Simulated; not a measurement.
## Run report: Al, band-structure calculation

The run: band-structure calculation of Al (1 atom in the cell). Method and program: DFT PBE, scalar-relativistic, plane waves, PAW, no spin polarisation.

The structure was made by a generator, so it may or may not be a known phase. Figures and captions count atoms from 1; the log counts them from 0 in places.

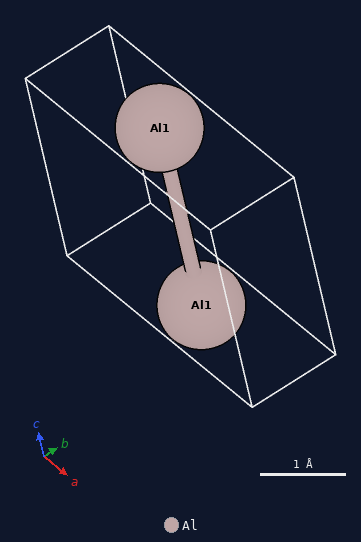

*The structure as given in the input (ball-and-stick view of the cell of the calculation, seen slightly off an axis; atoms are numbered from 1 in the order of the input).*

Near neighbours in the crystal (not all of them lie inside the picture): Al has 12 Al at 2.86 Å.

The input:
```yaml
crystal:
  lattice:
    - [-1.4291171068, 1.4289523621, 2.02020349]
    - [1.4291171068, -1.4289523621, 2.02020349]
    - [1.4291171068, 1.4289523621, -2.02020349]
  atoms:
    - { symbol: Al, position: [0.5, 0.5, 0.0] }
basis:
  ecutwfc: 420
kpoints:
  mp_grid: { grid: [26, 26, 26] }
  band_path:
    path:
      - [[0.0, 0.0, 0.0], [-2.882e-05, 2.882e-05, 0.5], [0.24997118, 0.25002882, 0.25], [-1.441e-05, 0.50001441, 1.441e-05], [0.0, 0.0, 0.0], [0.5, 0.5, -0.5], [0.37508647, 0.62491353, -0.37508647]]
      - [[-0.37511529, 0.37511529, 0.37511529], [0.0, 0.0, 0.0]]
      - [[-2.882e-05, 2.882e-05, 0.5], [-0.25021617, 0.25021617, 0.50001442]]
      - [[0.4999856, 0.5000144, -0.25018735], [0.5, 0.5, -0.5]]
    npoints: 14
hamiltonian:
  xc: pbe
scf:
  occupations: { method: gaussian, width: 0.1 }
  n_extra_bands: 6
output:
  forces: true
  stress: true
  eigenvalues: true
  populations: true
  dos: { projected: true, de: 0.02, nscf_kmesh: { grid: [32, 32, 32] } }
  bader: true
  write_density: true
  write_potential: true
  elf: true
  volumetric_format: npy
```

Hardware: 1 thread of Arm Neoverse V2, 24 GiB of memory available, shared host.

Command:
```bash
dft run input.yaml --threads 1 --pin off --max-ram 2560MiB --backend cpu --events-out ev --progress --plain --runs-dir out
```

Output:
```
scf.n_extra_bands = 6 over 2 filled bands (N_el = 3.0): the run solves 8 bands
Engine: dft, aarch64-unknown-linux-gnu
Pseudopotentials: kind: paw
Pseudopotential: Al, paw, valence charge 3, recommended cutoff 420 eV (normal), Al.paw
Functional definition: PBE
  parameter kappa = 0.804
  parameter beta = 0.06672455060314922
  exchange = pbe_x(kappa = kappa, mu = beta*pi^2/3)
  correlation = pbe_c(beta = beta)
Crystal: 1 atoms, lattice volume = 16.502 Å³
Basis set: ecut = 420 eV, 331 PW (Γ), exchange–correlation on 40×40×40 points (8 copies of the dense FFT grid, shifted against one another)
Bands: 8, of which v1, the nominal top of the filled ones, is band 2 counted from 1 (1 counted from 0)
Symmetry: 8 space group operations
Space group: Immm (ITA 71), of the structure as read, at distance tolerance 2.5e-5 Å
k-points: 2471 of 17576
Non-local potential: Al, projectors of the file, l = 0: 2, l = 1: 2, l = 2: 1
PAW form: soft (Blöchl's): semilocal exchange-correlation on the pseudo side does not see the compensation charge
PAW one-centre angular grid: Al, 110 points (default); XC on 64 Gauss nodes
Initial density: superposition of atomic densities (neutral atoms: chi_scale 0, normalization atom), corrected by the library's trained network
Initial wavefunctions: pseudopotential atomic-orbital guess
Functional: x = pbe(κ = 0.804, μ = 0.2195149727645171), c = pbe(β = 0.06672455060314922)
SCF iter   1: F=—  HF=-537.504668 eV  |F-HF|=—  |Δ(HF+E_count)|=         —  Δρ=4.61e-4  dr2=1.01e-5  ethr=1.77e-3  ⟨swp⟩=4.6  Hψ=151367  notcnv=0  defer=72
preconditioner: auto → none  [metal: Δε(μ)=0.001 eV  Ē_g=16.440 eV  σ=0.100 eV  W_gap=0.01  n_scr=0 (ndim 8)  ℏωp=15.8 eV  f_vac=0.000  D(μ)=0.39/eV (n_scr^D=0)]
SCF iter   2: F=—  HF=-537.504707 eV  |F-HF|=—  |Δ(HF+E_count)|=   3.87e-5  Δρ=2.35e-4  dr2=2.51e-6  ethr=3.38e-7  ⟨swp⟩=2.1  Hψ=42926  notcnv=0  defer=128
iter 3 did not close the SCF: its close was put off for the readings that it lacked (scf_convergence_deferred on its scf_iter line)
SCF iter   3: F=-537.504717 eV  HF=-537.504717 eV  |F-HF|=1.46e-8  |Δ(HF+E_count)|=   1.03e-5  Δρ=1.71e-5  dr2=5.17e-8  ethr=8.38e-8  ⟨swp⟩=2.0  Hψ=19070  notcnv=0  defer=128
iter 4 did not close the SCF: its close was put off for the readings that it lacked (scf_convergence_deferred on its scf_iter line)
SCF iter   4: F=-537.504717 eV  HF=-537.504717 eV  |F-HF|=2.02e-9  |Δ(HF+E_count)|=   1.10e-8  Δρ=5.84e-6  dr2=6.48e-9  ethr=1.72e-9  ⟨swp⟩=1.0  Hψ=15369  notcnv=0  defer=128
iter 5 did not close the SCF: its close was put off for the readings that it lacked (scf_convergence_deferred on its scf_iter line)
SCF iter   5: F=-537.504717 eV  HF=-537.504717 eV  |F-HF|=2.58e-11  |Δ(HF+E_count)|=   1.81e-9  Δρ=5.98e-7  dr2=7.10e-11  ethr=2.16e-10  ⟨swp⟩=1.0  Hψ=15369  notcnv=0  defer=128
SCF iter   6: F=-537.504717 eV  HF=-537.504717 eV  |F-HF|=1.36e-12  |Δ(HF+E_count)|=  1.59e-11  Δρ=1.45e-7  dr2=4.15e-12  ethr=2.37e-12  ⟨swp⟩=5.4  Hψ=84558  notcnv=0
SCF 1 converged in 6 iterations: F = -537.504717 eV  dr2 = 4.15e-12
  greatest PAW one-centre occupation: 0.446 electrons in one spin orbital (limit 2), on the Al atom at site 0 (counted from 0), in its partial waves of l = 0
```

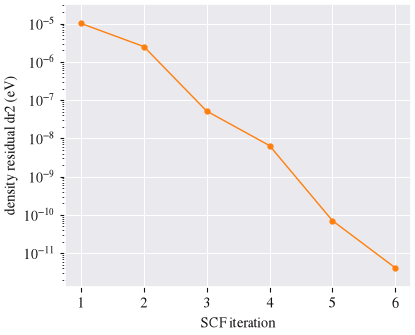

*Convergence of the self-consistent field: density residual dr2 against the SCF iteration.*

The residual falls at every step.

```
NSCF: frozen V_eff on 130 k-points
NSCF: frozen V_eff on 4505 k-points
SCF converged after 6 iterations
Free energy (F): -537.504717 eV
Harris-Foulkes:  -537.504717 eV  (|F-HF|=1.36e-12)
Internal energy: -537.502766 eV  (E = F + TS)
E sigma→0 (E₀):  -537.503742 eV
Entropy (-TS):   -0.001952 eV (-1.952 meV/atom)
Fermi energy:    7.952924 eV
--- Per-component energies (eV) ---
  E_band       = 10.564942
  E_kinetic    = 22.761132
  E_local      = 9.894419  (includes V_loc(G=0)·N_el)
  E_nonlocal   = 10.314984
  E_hartree    = 0.103973
  E_xc         = -39.730070
  E_vxc        = -28.954814  (∫ρ·V_xc dr)
  E_paw        = -467.335405  (= ΣΔE_a)
  E_vpaw       = -3.658723  (= ΣTr[D̂ρ^β])
  E_aug_tail   = -0.000002  (compensation charges beyond the density's cutoff)
  E_ewald      = -73.511796
  E_smearing   = -0.001952  (= −TS)
  E_closure    = 0.000000  (closes the sum)
  Σ components = -537.504717   (vs F -537.504717, Δ=0.00e0)
--- Forces (eV/Å), atoms counted from 1 ---
  atom   1  Al     0.00000000     0.00000000     0.00000000
  max |Σ_I F_I| component: 0.00e0 eV/Å
--- Stress (GPa, compression-positive) ---
       -0.042007       0.000000       0.000000
        0.000000      -0.032129       0.000000
        0.000000       0.000000      -0.021978
  P = ⅓ Tr σ = -0.0320 GPa (-0.320 kbar)
--- Band table (eV; the first three rows and the last of 2471) ---
  k-point 0: bands = ["-3.1833", "20.4608", "20.4644", "20.4667", "22.0553", "22.0561", "22.0593", "24.4434"]
  k-point 1: bands = ["-3.1298", "19.8871", "19.8906", "20.0708", "21.9249", "22.7084", "22.7101", "24.9422"]
  k-point 2: bands = ["-2.9691", "18.9579", "18.9611", "19.2255", "21.5627", "23.8645", "23.8662", "24.8941"]
  k-point 2470: bands = ["5.0282", "6.3439", "13.1637", "13.5335", "13.5377", "16.9895", "32.9251", "34.3907"]
--- Löwdin populations: 1 site ---
  site symbol       q [e]
     0     Al      2.9563
  spilling = 0.014571 (of n_electrons = 3.000000)
--- Bader charges: 1 site ---
  site symbol  charge [e]  shift [e]
     0     Al      0.0000     0.0000
  estimated error of the sums over rays = 9.7e-8 e
```

File bader_charges.tsv:
```
# site	symbol	x_ang	y_ang	z_ang	partial_charge_e	electrons	volume_ang3	relative_density_drop	shared_charge_e	partial_wave_shift_e
# quadrature_error_electrons = 9.7e-8
0	Al	0.0000	0.0000	2.0202	0.00000	13.00000	16.50	-	0.00000	0.00000
```

File populations.tsv:
```
# site	symbol	l	j	q
# orbitals = lowdin
# n_electrons = 3.000000
# spilling = 0.014571
0	Al	0_3S	-	0.924289
0	Al	1_3P	-	2.031999
```

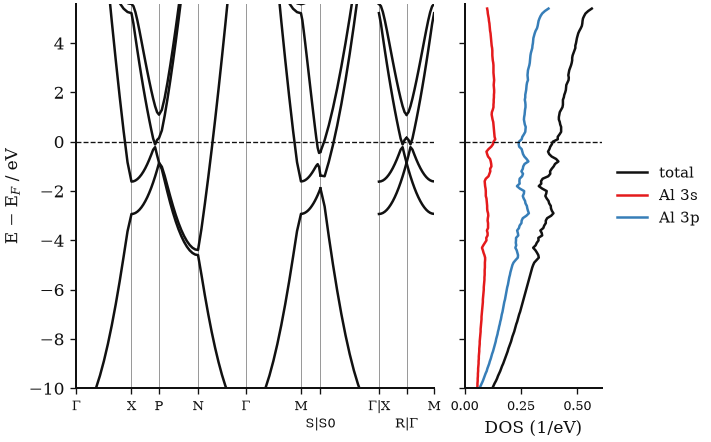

*Band structure along Γ–X–P–N–Γ–M–S|S0–Γ|X–R|Γ–M and density of states (projected on Löwdin-orthogonalised atomic shells), with energies from the Fermi level.*

Bands cross the Fermi level: a metal at this level of theory.

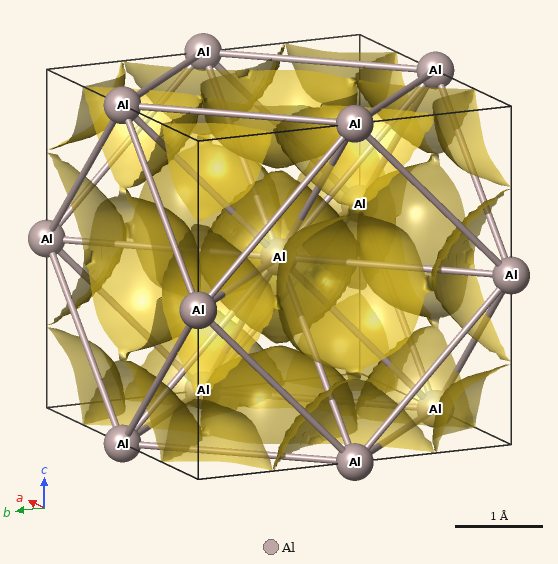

*Isosurface of the ELF at 0.5 (yellow), seen at an oblique angle. Only the valence region is drawn (cores and ρ < 0.01 e/Å³ removed). Sticks mark near contacts. The outline is the cell set on symmetry axes.*

Values along some short contacts: Al–Al (2.86 Å): the ELF is about 0.60 at the midpoint (nearly free electrons, as in a simple metal). The plotted fields are those of the smooth pseudo-waves, so they aren't physical inside the PAW spheres.

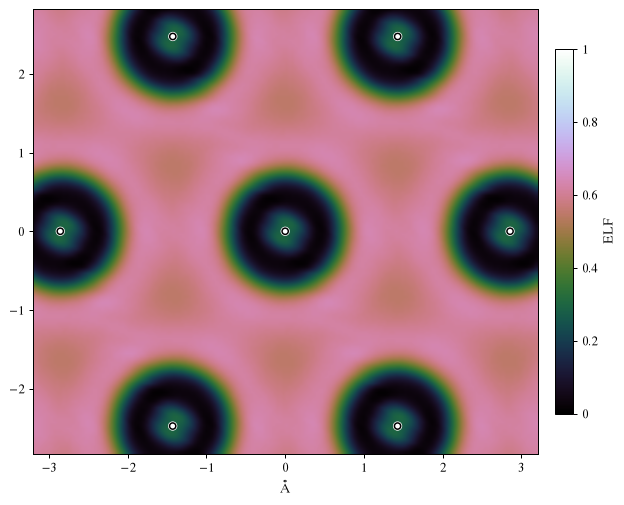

*Electron localisation function on the (111) plane of the conventional cell. Circles mark the nuclei in the plane (Al).*

Atoms in the plane: Al. Al–Al (2.86 Å): the ELF is about 0.60 at the midpoint (metallic bonding.

Summary:

- outcome: converged
- space group (tolerance 0.01 Å): Fm-3m (225)
- electrons treated: 3
- free energy: −537.5047 eV
- Fermi energy: 7.953 eV
- gap on the k-point mesh: none (metallic)
- pressure: −0.03 GPa
- largest force (length of the vector): under 0.001 eV/Å
- wall time: 33 s
- peak memory: 0.74 GiB
